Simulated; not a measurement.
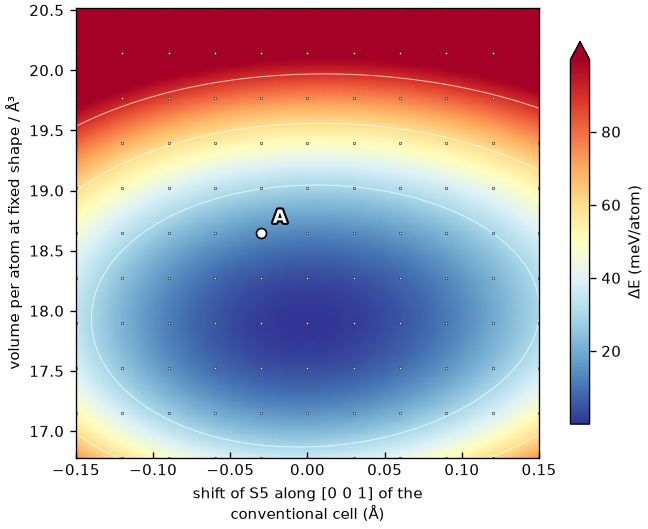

ThSO (P4/nmm, No. 129; 6 atoms in the cell). The energy is mapped over a free internal coordinate and the cell. Coordinates scanned: (1) shift of S5 along [0 0 1] of the conventional cell, Cartesian (0 0 1), its symmetry partners moved as symmetry demands (measured in the relaxed cell); (2) volume per atom at fixed shape. Nothing is relaxed (all other coordinates fixed). Grid: 11 × 11 points. Points are written as (first, second). All energies are given in meV/atom relative to the lowest grid point. Method: DFT PBE, scalar-relativistic, plane waves, PAW. Settings: cutoff 420 eV, k-mesh 8×8×4 in the order of the run's cell vectors, gaussian smearing 0.05 eV, no spin polarisation.

Drawn: a smooth colour map with a few white contour lines, dots at the grid points, one colour for all values above the top of the scale, the point A. Between grid points the surface is interpolated.

Question: Is A at rest? If not, where is it pushed?

Answer: A, at (−0.03 Å, 18.649 Å³), is not a stationary point. The computed force is 89 meV/atom for each Å towards larger values of the first coordinate and 35 meV/atom for each Å³ towards smaller values of volume per atom at fixed shape.

Timing: the run behind this (6 atoms in its input) took 5.9 min of wall time on 4 threads of Arm Neoverse V1. Command: `dft run input.yaml --threads 4 --pin off --max-ram 10240MiB --backend cpu --events-out ev --progress --plain --runs-dir out`. The host was shared, and the program was a development build.
